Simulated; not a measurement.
ZrAs

```
CELL_PARAMETERS angstrom
3.68837 0.00000 0.00000
-1.84419 3.19422 0.00000
0.00000 0.00000 3.51771
ATOMIC_POSITIONS crystal
Zr 0.00000 0.00000 0.00000
As 0.66667 0.33333 0.50000
```

Space group P-6m2; started from the WC prototype, which need not be the ambient phase; computed without spin polarisation.

Theory: DFT r2SCAN, scalar-relativistic, plane waves, PAW.

In a PAW calculation such maps are meaningful between the atoms, not at the nuclei.

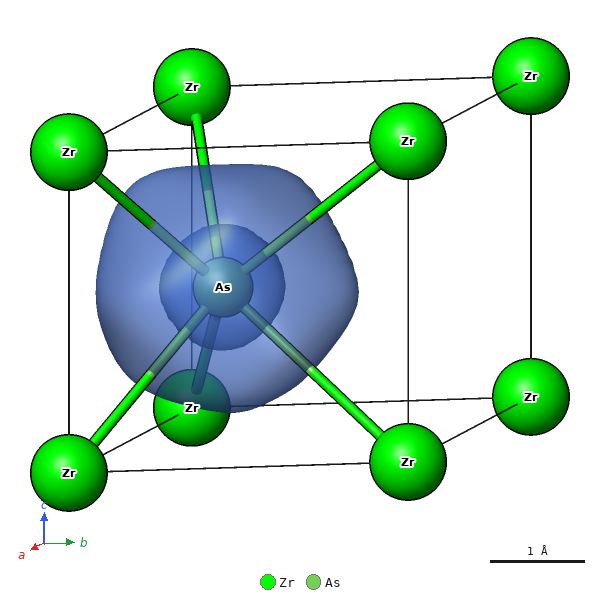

Figure 1. Isosurface of the electron localisation function at 0.55 (blue), seen slightly off an axis. Only the valence region is drawn (cores and ρ < 0.01 e/Å³ removed). Sticks mark near contacts.

Q: Identify the bonds, lone pairs and shells in this picture.

A: At this value the surface marks out one region wrapped around As (its valence shell), counted in one cell of 2 atoms. Regions shared between cells count once. Profiles from the grid: Zr–As (2.76 Å): the ELF is about 0.40 at the midpoint.

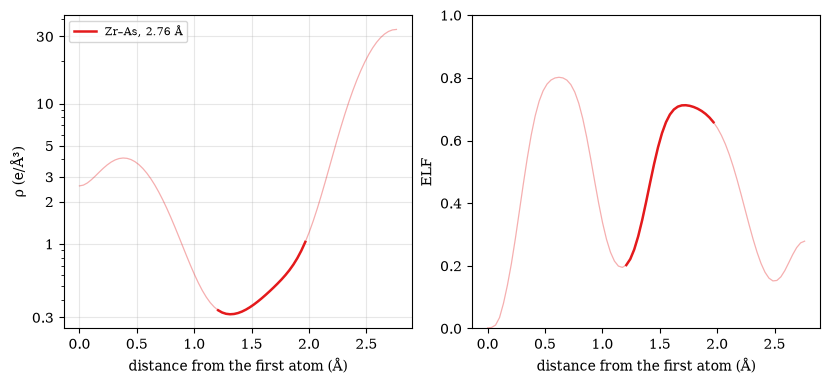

Figure 2. Valence electron density and ELF along straight lines between neighbouring atoms. Thin, pale parts lie inside the atomic spheres.

Q: What can be read from the curves?

A: Zr–As (2.76 Å): ρ at the midpoint is about 0.32 e/Å³; the ELF is about 0.40 at the midpoint.

Q: Metal or insulator at this level of theory?

A: It has no gap at the Fermi level at this level of theory.

Q: What Bader charges does the calculation give?

A: Electrons move from Zr towards As. Bader charges: Zr +1.55 and As −1.55 e.

The r2SCAN single point behind this (2 atoms in its input) needed 32 s (wall time) on 2 threads of Arm Neoverse V2, with a peak memory of 0.5 GiB. Command: `dft run input.yaml --threads 2 --pin off --max-ram 2662MiB --backend cpu --events-out ev --progress --plain --runs-dir out`. The host was shared, and the program was a development build.
